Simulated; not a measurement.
EuSe: molecular dynamics (part 8 of 8)

Continued. System: EuSe (disordered cell, 18 atoms in the cell). Method: DFT PBEsol, scalar-relativistic, plane waves, PAW, spin-polarised; cutoff 420 eV, 1×1×1 k-mesh, Gaussian smearing of 0.1 eV, collinear spins. It belongs to a series of runs on one base structure; here: quench, thermostat set-point from 2200 to 300 K.

Geometry of the input (Å; fractional positions):
```
8.3630  0.0000  0.0000
0.0000  8.3630  0.0000
0.0000  0.0000  8.3630
Eu 0.6383  0.0758  0.2068
Eu 0.5693  0.6720  0.5434
Eu 0.2375  0.9971  0.9191
Eu 0.0196  0.5202  0.8052
Eu 0.0926  0.7862  0.3694
Eu 0.8608  0.2170  0.7320
Eu 0.9956  0.2140  0.3509
Eu 0.4791  0.3507  0.8717
Eu 0.6569  0.7084  0.0599
Se 0.4558  0.3688  0.2311
Se 0.1805  0.2898  0.1191
Se 0.5509  0.0175  0.8281
Se 0.2617  0.7044  0.7359
Se 0.1921  0.2652  0.6747
Se 0.8512  0.5151  0.4389
Se 0.3858  0.9207  0.3461
Se 0.8556  0.3380  0.0818
Se 0.8239  0.9600  0.5838
```

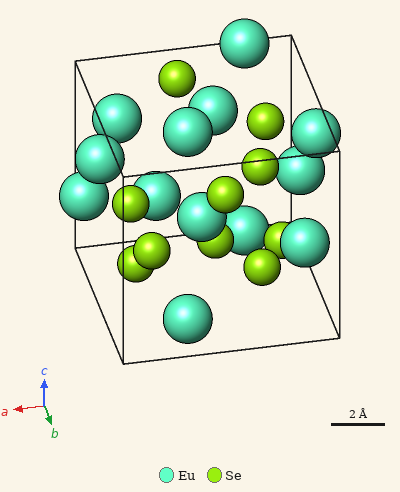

Figure 1. The geometry at step 91 of the log (spheres-only view of the cell of the calculation, seen at an oblique angle).

Trajectory as extended XYZ, continued
```
18
Lattice="8.3630 0.0000 0.0000 0.0000 8.3630 0.0000 0.0000 0.0000 8.3630" Properties=species:S:1:pos:R:3:forces:R:3 step=81 time_fs=243.0 energy=-126822.14025 temperature=722.2 pressure_GPa=-0.30
Eu    5.3233    0.5094    2.1234    0.2170   0.4192   0.0432
Eu    4.7829    5.9016    4.5115   -0.0425   0.3740   0.4726
Eu    1.9283    8.6188    8.4429    0.0472  -0.4606  -0.0603
Eu    0.1387    4.6643    6.9464   -0.9593  -0.6382   0.7584
Eu    0.8199    6.0201    2.9463   -0.5246  -0.3076   0.6216
Eu    7.0427    1.5547    6.5844   -0.5958  -0.1185   0.3105
Eu    8.5292    1.8057    3.4841   -0.0322  -0.3038  -0.4397
Eu    3.6715    2.8335    7.2455    0.2760   0.6579  -0.1940
Eu    5.3149    5.9221    0.1125   -0.2894  -0.6260   0.2716
Se    3.6036    3.1317    1.6608    1.2802   0.0492  -0.3856
Se    1.1681    3.0514    1.1517   -0.8699   0.5341  -0.6047
Se    4.4790   -0.2658    6.8944    0.5262   1.2552   0.9207
Se    2.4151    5.6213    6.2721    1.7218  -0.0421  -0.2570
Se    1.4586    1.9880    5.8703   -0.2179  -0.3981   0.8570
Se    7.1641    4.1690    4.5305   -0.1240  -0.2532  -0.2167
Se    2.9746    7.9566    3.2925   -0.6619  -0.1403  -0.9745
Se    6.5599    2.9846    0.9196    0.1021   0.2141   0.1435
Se    7.0693    7.8712    4.6092    0.1472  -0.2151  -1.2665
18
Lattice="8.3630 0.0000 0.0000 0.0000 8.3630 0.0000 0.0000 0.0000 8.3630" Properties=species:S:1:pos:R:3:forces:R:3 step=84 time_fs=252.0 energy=-126822.12793 temperature=617.1 pressure_GPa=-0.37
Eu    5.3455    0.4937    2.1627    0.0744   0.4719  -0.0244
Eu    4.7780    5.9069    4.5171   -0.0148   0.3425   0.4702
Eu    1.9167    8.6328    8.4428    0.0495  -0.4330   0.0002
Eu    0.1239    4.6666    6.9238   -0.7692  -0.6043   0.8418
Eu    0.8165    6.0091    2.9275   -0.4940  -0.3072   0.6057
Eu    7.0661    1.5384    6.5784   -0.7954  -0.1215   0.4036
Eu    8.4978    1.8039    3.4810   -0.0134  -0.3617  -0.3942
Eu    3.6858    2.8392    7.2440    0.0836   0.5695  -0.3617
Eu    5.3190    5.9238    0.1082   -0.3365  -0.5498   0.2357
Se    3.5879    3.1224    1.6542    1.1832  -0.0006  -0.3866
Se    1.1086    3.0486    1.1801   -0.4836   0.6429  -0.8194
Se    4.4370   -0.2365    6.9109    0.7040   1.1282   0.9007
Se    2.4199    5.6362    6.2852    1.5810  -0.1752  -0.1962
Se    1.4278    1.9439    5.8553    0.2331  -0.1912   1.0879
Se    7.1815    4.1703    4.5262   -0.2820  -0.2158  -0.3232
Se    2.9599    7.9547    3.3079   -0.5717  -0.1363  -1.0213
Se    6.6062    2.9691    0.9249   -0.1603   0.2231   0.1908
Se    7.0958    7.8550    4.6122    0.0122  -0.2813  -1.2095
18
Lattice="8.3630 0.0000 0.0000 0.0000 8.3630 0.0000 0.0000 0.0000 8.3630" Properties=species:S:1:pos:R:3:forces:R:3 step=86 time_fs=258.0 energy=-126822.11245 temperature=739.3 pressure_GPa=-0.29
Eu    5.3529    0.4859    2.1804    0.0087   0.5170  -0.0665
Eu    4.7738    5.9019    4.5257    0.0059   0.3848   0.4497
Eu    1.8942    8.6396    8.4429    0.0819  -0.4158   0.0294
Eu    0.1128    4.6571    6.9013   -0.6384  -0.5766   0.8769
Eu    0.8117    5.9996    2.9177   -0.4606  -0.2782   0.5834
Eu    7.0697    1.5263    6.5758   -0.8914  -0.1145   0.4560
Eu    8.4677    1.8113    3.4812    0.0333  -0.3898  -0.3345
Eu    3.6815    2.8385    7.2516    0.0156   0.5458  -0.5072
Eu    5.3242    5.9332    0.1049   -0.3738  -0.5049   0.2014
Se    3.5991    3.1127    1.6448    1.0382   0.0000  -0.2964
Se    1.0730    3.0471    1.2058   -0.1377   0.7260  -1.0295
Se    4.4170   -0.2052    6.9167    0.7769   1.0003   0.9072
Se    2.4250    5.6406    6.2945    1.4644  -0.2407  -0.1391
Se    1.4123    1.9146    5.8450    0.4014  -0.0808   1.1694
Se    7.1855    4.1761    4.5051   -0.3453  -0.1655  -0.3331
Se    2.9532    7.9518    3.3158   -0.5147  -0.1656  -1.0430
Se    6.6376    2.9711    0.9190   -0.3312   0.1888   0.2506
Se    7.1198    7.8622    4.6049   -0.1328  -0.4301  -1.1748
18
Lattice="8.3630 0.0000 0.0000 0.0000 8.3630 0.0000 0.0000 0.0000 8.3630" Properties=species:S:1:pos:R:3:forces:R:3 step=88 time_fs=264.0 energy=-126822.11109 temperature=549.3 pressure_GPa=-0.35
Eu    5.3522    0.4880    2.1975   -0.0617   0.5216  -0.0816
Eu    4.7749    5.8954    4.5365   -0.0177   0.4494   0.4168
Eu    1.8781    8.6431    8.4358    0.0729  -0.4022   0.0827
Eu    0.1010    4.6480    6.8824   -0.5404  -0.5530   0.8574
Eu    0.8050    5.9906    2.9106   -0.4376  -0.2484   0.5531
Eu    7.0684    1.5188    6.5681   -0.9672  -0.1066   0.5030
Eu    8.4457    1.8233    3.4790    0.0731  -0.4555  -0.2314
Eu    3.6736    2.8395    7.2635   -0.0225   0.5548  -0.6212
Eu    5.3283    5.9435    0.1078   -0.3998  -0.4697   0.1757
Se    3.6102    3.1032    1.6419    0.9322   0.0308  -0.2043
Se    1.0473    3.0555    1.2315    0.1359   0.7695  -1.2446
Se    4.3996   -0.1727    6.9302    0.8456   0.8604   0.8952
Se    2.4296    5.6411    6.3032    1.3589  -0.2858  -0.0885
Se    1.4032    1.8797    5.8419    0.4678   0.0305   1.1825
Se    7.1814    4.1843    4.4753   -0.3412  -0.1427  -0.2648
Se    2.9344    7.9506    3.3187   -0.4095  -0.1891  -1.0519
Se    6.6572    2.9746    0.9166   -0.4437   0.1663   0.2760
Se    7.1394    7.8662    4.6008   -0.2447  -0.5304  -1.1543
18
Lattice="8.3630 0.0000 0.0000 0.0000 8.3630 0.0000 0.0000 0.0000 8.3630" Properties=species:S:1:pos:R:3:forces:R:3 step=91 time_fs=273.0 energy=-126822.18078 temperature=469.5 pressure_GPa=-0.42
Eu    5.3443    0.4784    2.2166   -0.1242   0.5711  -0.1086
Eu    4.7772    5.8938    4.5521   -0.0785   0.5284   0.3730
Eu    1.8741    8.6438    8.4295    0.0373  -0.3880   0.1538
Eu    0.0766    4.6231    6.8602   -0.1947  -0.4193   0.7318
Eu    0.8148    5.9871    2.9115   -0.5091  -0.2986   0.4870
Eu    7.0753    1.5026    6.5494   -1.0584  -0.0997   0.6036
Eu    8.4263    1.8250    3.4695    0.1123  -0.3988  -0.1078
Eu    3.6678    2.8436    7.2655   -0.0289   0.5923  -0.6774
Eu    5.3349    5.9613    0.1149   -0.4250  -0.4643   0.1432
Se    3.6304    3.0947    1.6340    0.8601   0.0568  -0.1144
Se    1.0402    3.0722    1.2515    0.2995   0.7562  -1.3799
Se    4.3878   -0.1338    6.9460    0.9374   0.7058   0.8665
Se    2.4594    5.6424    6.3225    0.9378  -0.4516   0.0465
Se    1.4067    1.8286    5.8411    0.4211   0.1681   1.0727
Se    7.1504    4.2119    4.4288   -0.1586  -0.2912  -0.1370
Se    2.8988    7.9368    3.3185   -0.2031  -0.1031  -1.0530
Se    6.6744    2.9821    0.9194   -0.5081   0.1084   0.2365
Se    7.1499    7.8608    4.5898   -0.3170  -0.5725  -1.1367
18
Lattice="8.3630 0.0000 0.0000 0.0000 8.3630 0.0000 0.0000 0.0000 8.3630" Properties=species:S:1:pos:R:3:forces:R:3 step=93 time_fs=279.0 energy=-126822.24988 temperature=577.2 pressure_GPa=-0.42
Eu    5.3403    0.4739    2.2275   -0.1360   0.5939  -0.1289
Eu    4.7821    5.8892    4.5679   -0.1160   0.5713   0.3481
Eu    1.8785    8.6396    8.4290    0.0135  -0.3746   0.1772
Eu    0.0603    4.6082    6.8468   -0.0382  -0.3677   0.7037
Eu    0.8224    5.9841    2.9187   -0.5483  -0.3271   0.4286
Eu    7.0713    1.4892    6.5304   -1.0359  -0.0599   0.6712
Eu    8.4263    1.8229    3.4551    0.1690  -0.3511  -0.0136
Eu    3.6654    2.8533    7.2637   -0.0437   0.6044  -0.7023
Eu    5.3427    5.9631    0.1210   -0.4482  -0.4267   0.1206
Se    3.6465    3.0849    1.6261    0.8030   0.0993  -0.0662
Se    1.0372    3.0885    1.2413    0.3733   0.6927  -1.3159
Se    4.3832   -0.1070    6.9532    0.9926   0.5638   0.8642
Se    2.4697    5.6388    6.3401    0.7944  -0.4854   0.0898
Se    1.4189    1.7924    5.8461    0.2726   0.2471   0.9412
Se    7.1510    4.2363    4.3982   -0.0884  -0.4247  -0.1055
Se    2.8841    7.9246    3.3144   -0.0870  -0.0460  -1.0345
Se    6.6862    2.9938    0.9221   -0.5469   0.0522   0.1891
Se    7.1571    7.8509    4.5894   -0.3301  -0.5616  -1.1669
18
Lattice="8.3630 0.0000 0.0000 0.0000 8.3630 0.0000 0.0000 0.0000 8.3630" Properties=species:S:1:pos:R:3:forces:R:3 step=96 time_fs=288.0 energy=-126822.41165 temperature=499.9 pressure_GPa=-0.59
Eu    5.3293    0.4797    2.2296   -0.0967   0.6104  -0.1344
Eu    4.7878    5.8889    4.5886   -0.1285   0.5939   0.3109
Eu    1.8900    8.6302    8.4286   -0.0505  -0.3276   0.1959
Eu    0.0385    4.5940    6.8239    0.1175  -0.3010   0.6419
Eu    0.8402    5.9775    2.9265   -0.6176  -0.3650   0.3452
Eu    7.0527    1.4765    6.5163   -0.9051  -0.1255   0.6045
Eu    8.4380    1.8250    3.4378    0.2414  -0.3317   0.0329
Eu    3.6662    2.8828    7.2568   -0.0724   0.5708  -0.7620
Eu    5.3543    5.9631    0.1298   -0.4649  -0.3855   0.1099
Se    3.6747    3.0851    1.6052    0.7092   0.1778   0.0438
Se    1.0385    3.1305    1.2128    0.4019   0.5173  -1.1035
Se    4.3692   -0.0835    6.9640    1.1066   0.4545   0.8357
Se    2.4857    5.6283    6.3722    0.6384  -0.4857   0.1124
Se    1.4410    1.7616    5.8567   -0.0148   0.3018   0.7796
Se    7.1529    4.2594    4.3481   -0.0432  -0.5703  -0.0198
Se    2.8724    7.9113    3.3025    0.0414   0.0328  -0.9997
Se    6.6980    3.0287    0.9227   -0.5591  -0.0451   0.1087
Se    7.1701    7.8139    4.5776   -0.3036  -0.3219  -1.1020
18
Lattice="8.3630 0.0000 0.0000 0.0000 8.3630 0.0000 0.0000 0.0000 8.3630" Properties=species:S:1:pos:R:3:forces:R:3 step=98 time_fs=294.0 energy=-126822.51034 temperature=404.4 pressure_GPa=-0.67
Eu    5.3210    0.4736    2.2321   -0.0056   0.6544  -0.1663
Eu    4.7981    5.8887    4.5985   -0.1718   0.5925   0.2948
Eu    1.9014    8.6286    8.4262   -0.1256  -0.3174   0.2401
Eu    0.0297    4.5826    6.8111    0.1750  -0.2636   0.6101
Eu    0.8481    5.9746    2.9273   -0.6337  -0.3752   0.3042
Eu    7.0409    1.4686    6.5087   -0.8606  -0.1749   0.5688
Eu    8.4557    1.8247    3.4338    0.2470  -0.3102  -0.0119
Eu    3.6620    2.8981    7.2506   -0.0507   0.5821  -0.7672
Eu    5.3554    5.9644    0.1262   -0.4670  -0.3687   0.1110
Se    3.6926    3.0826    1.5920    0.6509   0.2242   0.0999
Se    1.0438    3.1543    1.1934    0.3410   0.3963  -0.9397
Se    4.3568   -0.0621    6.9711    1.2011   0.3619   0.7905
Se    2.4926    5.6231    6.3876    0.5810  -0.4595   0.1055
Se    1.4487    1.7535    5.8705   -0.1592   0.3103   0.6698
Se    7.1539    4.2713    4.3198    0.0012  -0.6675   0.0329
Se    2.8753    7.9066    3.2872    0.0203   0.0363  -0.9450
Se    6.6873    3.0428    0.9292   -0.4839  -0.0863   0.0433
Se    7.1733    7.7881    4.5667   -0.2594  -0.1350  -1.0408
```

Key numbers

| quantity | value |
| --- | --- |
| outcome | finished |
| mean temperature over the second half | 842 K |
| trajectory | 98 steps, 294 fs |
| ensemble | nvt_langevin |
| temperature in the input | 2200 K |
| time step | 3.0 fs |
| electrons treated | 297 |
| potential energy (free energy of the electrons) (last step) | −126822.5103 eV |
| Fermi energy (last step) | 9.028 eV |
| gap on the k-point mesh (last step) | 0.17 eV |
| net moment of the cell (last step) | 63.00 μB |
| integrated absolute moment (last step) | 64.37 μB |
| pressure (without the kinetic term) (last step) | −0.85 GPa |
| largest force (length of the vector) (last step) | 1.483 eV/Å |
| hardware | 8 threads of Intel Xeon @ 2.90GHz (Ice Lake), 32 GiB of memory available, shared host |
| wall time | 7.7 min (CPU time 52 min) |
| peak memory | 1.2 GiB |

Remarks

The k-point mesh is coarse (a preliminary or cheap run), so energies and forces are approximate. The electronic state found may not be the lowest one. Warnings of the run: the SCF threshold is loose for the printed forces; the SCF threshold is looser than advised for the printed stress. The mesh needn't hold the band edges, so the true gap of this method can differ. Semilocal DFT without U tends to delocalise the f electrons of such compounds and to underestimate the gap. So short a trajectory is not equilibrated. The logged temperature at the start can lie below the typed one, since it is counted over all degrees of freedom. The thermostat's set value was ramped during the run, so the run isn't at equilibrium.
